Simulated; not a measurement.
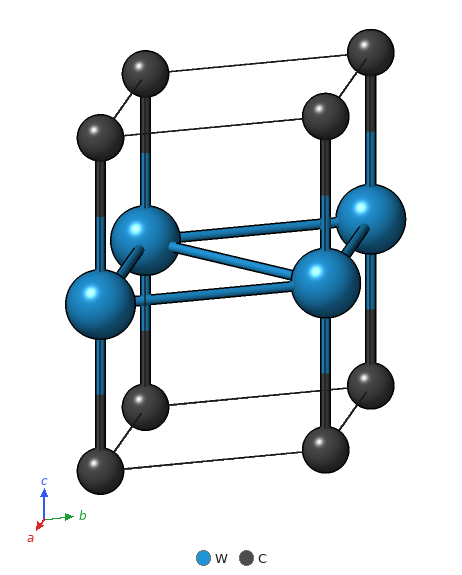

A ball-and-stick rendering, viewed slightly off an axis. Thin lines show the conventional unit cell, with boundary atoms drawn in all their periodic places. Cell: a = 2.81 Å, b = 2.81 Å, c = 4.09 Å, α = 90.00°, β = 90.00°, γ = 120.00°.

It goes back to a random cell made by a generator, so it need not be a real form of the compound. Earlier steps of the study, as a rule a relaxation of our own, may have changed the cell and positions, so they can lie some per cent off the listed ones. A calculation with the program used it as input.

### Explain the picture.

Chemical formula WC. The symmetry is that of P6/mmm (No. 191), on a primitive hexagonal lattice. The cell comprises 1 formula unit: 1 W, 1 C. W is linked to six W and two C (about 2.8 Å to W, 2.0 Å to C). Each C atom is coordinated by two W in a linear arrangement at about 2.0 Å. The bonds build a three-dimensional framework.

Level of theory and settings: DFT PBE, scalar-relativistic, plane waves, PAW, an energy cutoff of 420 eV, 24×24×14 k-mesh, Gaussian smearing of 0.1 eV, no spin polarisation.

### How large a gap does the method give, if there is one?

No gap: in this calculation bands cross the Fermi level.

### How charged are the atoms, by the Bader scheme?

W +0.67 e; C -0.67 e.

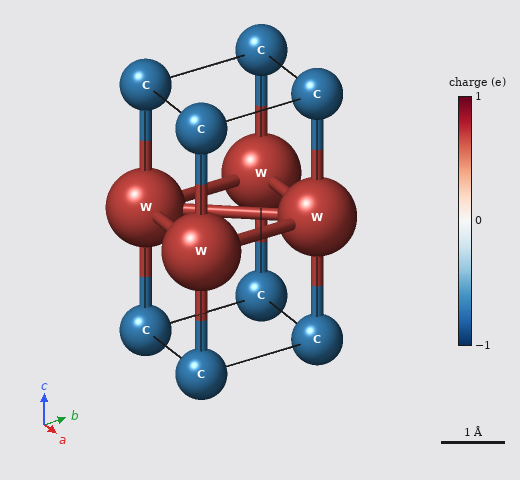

The atoms coloured by those charges. The run's cell of 2 atoms is drawn.

### Does the calculation find this structure at rest?

Yes. All forces vanish to within 0.01 eV/Å. The pressure is 0.0 GPa, close to zero.

Time and hardware: the PBE single point behind this (2 atoms in its input) took 99 s (wall time) on one thread of AMD EPYC (Zen 3), with a peak memory of 0.5 GiB. Command: `dft run input.yaml --threads 1 --pin off --max-ram 2560MiB --backend cpu --events-out ev --progress --plain --runs-dir out`. The host was shared, and the program was a development build.
